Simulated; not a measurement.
System: Tl3PS4.

The calculation's input:

```
crystal:
  lattice:
    - [-3.2626495636, 3.2626495636, 6.1353750653]
    - [3.2626495636, -3.2626495636, 6.1353750653]
    - [3.2626495636, 3.2626495636, -6.1353750653]
  atoms:
    - { symbol: Tl, position: [0.5, 0.5, 0.0] }
    - { symbol: Tl, position: [0.75, 0.25, 0.5] }
    - { symbol: Tl, position: [0.25, 0.75, 0.5] }
    - { symbol: P, position: [0.0, 0.0, 0.0] }
    - { symbol: S, position: [0.7214499652, 0.0855216713, 0.0] }
    - { symbol: S, position: [0.0855216713, 0.7214499652, 0.0] }
    - { symbol: S, position: [0.2785500348, 0.2785500348, 0.3640717061] }
    - { symbol: S, position: [0.9144783287, 0.9144783287, 0.6359282939] }
kpoints:
  mp_grid: { grid: [6, 6, 6] }
hamiltonian:
  xc: r2scan
  dispersion: rvv10
scf:
  occupations: { method: fermi_dirac, width: 0.03 }
relax:
  f_tol: 0.01
  cell: {}
  max_steps: 120
output:
  write_density: true
  write_potential: true
  elf: true
  volumetric_format: npy
```

Launched as:

```sh
dft run input.yaml --threads 4 --pin off --max-ram 4608MiB --backend cpu --events-out ev --progress --plain --runs-dir out
```

Below, planes, directions and counts refer to the conventional cell (a = 6.58 Å, b = 6.58 Å, c = 12.22 Å, α = 90.00°, β = 90.00°, γ = 90.00°).

The fields are those of the run's last geometry, not of the input's.

Space group I-42m; a cell that goes back to a database of computed crystals (as listed there, or changed since), not necessarily the ambient phase; started from the Li3SbS4-121 prototype, which need not be the ambient phase.

All numbers below come from DFT, r2SCAN+rVV10, plane waves, PAW.

> What will maps of the valence pseudo-density and electron localisation function show?

P–S (2.05 Å): ρ is about 1 e/Å³ halfway; the ELF peaks at about 0.90 between the atoms: a covalent bond.
Tl–S (3.20 Å): ρ at the midpoint is about 0.14 e/Å³; the ELF peaks at about 0.90 in the valence shell of S, 0.8 Å from its nucleus, and drops to about 0.15 between the two atoms.

> Does the calculation give a band gap?

It is gapped, with a Kohn–Sham gap of 0.33 eV at the computed k-points (the band edges may lie off the mesh, which would make the gap smaller).

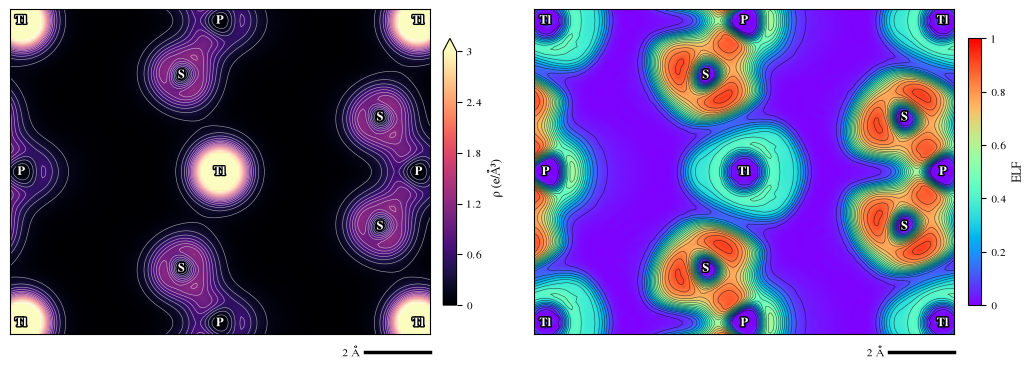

Computed valence pseudo-density and electron localisation function on the (110) plane of the conventional cell, in this order. 

Timing: the r2SCAN+rVV10 relaxation behind this (8 atoms in its input) took 2.5 min of wall time on 4 threads of Arm Neoverse V1, with a peak memory of 1.7 GiB. The host was shared, and the program was a development build.
